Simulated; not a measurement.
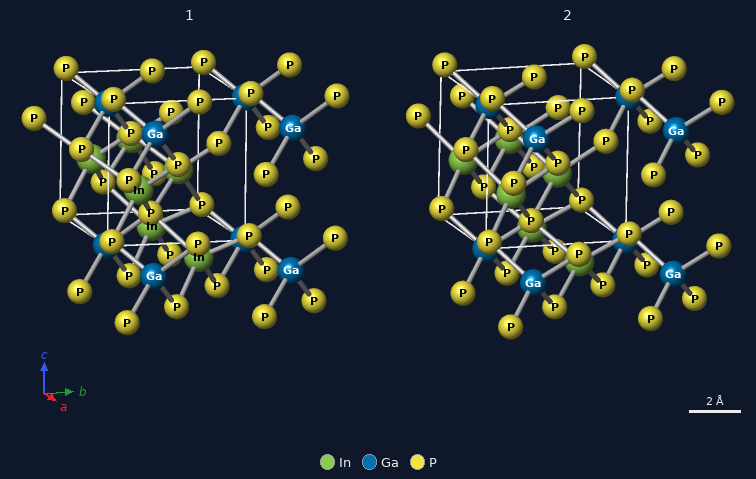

Two geometries of solid In3GaP4 (a generated structure, set up in P1) (coarse preliminary run), drawn at one scale. One is the start of a relaxation, the other its converged end. A ball-and-stick model of the cell of the calculation, repeated 2 × 1 × 1 with one cell outlined, seen slightly off an axis.

The calculation used DFT PBE, scalar-relativistic, plane waves, PAW. Set-up: plane-wave cutoff 420 eV; k-point mesh 2 × 2 × 2; occupations gaussian; smearing width 0.1 eV; no spin polarisation; cell and atoms relaxed; force threshold 0.025 eV/Å; at most 60 steps.

Q: Which geometry has the lower energy?

A: Structure 2 is the relaxed one. The energy falls by 2.858 eV per cell of the calculation in 5 accepted moves (6 points after the start). Largest force component: 4.6 eV/Å at the start, 0.00085 eV/Å at the end. Pressure: 7.01 GPa at the start and 0.01 GPa at the end. The SCF was repeated once at an unchanged geometry on a basis and grid sized afresh for the cell, which shifted the energy by 1.3 meV per cell of the calculation at most. The atom that moves furthest relative to the cell is an In atom (0.33 Å along [−3 −2 −1]). Largest moves by element: In 0.33 Å, P 0.27 Å, Ga 0.22 Å. Cell: a 5.840 → 5.848 Å (+0.1 %), b 5.750 → 5.847 Å (+1.7 %), c 5.821 → 5.847 Å (+0.5 %), α 91.8° → 90.0°, β 87.9° → 90.0°, γ 90.2° → 90.0°. Volume +2.4 %. Among the contacts that change: In–P 2.133 → 2.571 Å, In–P 2.207 → 2.571 Å, In–P 2.904 → 2.571 Å, Ga–P 2.180 → 2.420 Å. Bond angles that change, for instance: P–In–P 93.6° → 107.2°, In–P–Ga 124.1° → 111.8°, P–In–P 117.5° → 107.2°. The space group (tolerance 0.01 Å) goes from P1 (No. 1) to P-43m (No. 215). The run took 8.4 s on 4 threads of Arm Neoverse V2, with other jobs on the host, peak memory 0.58 GiB.
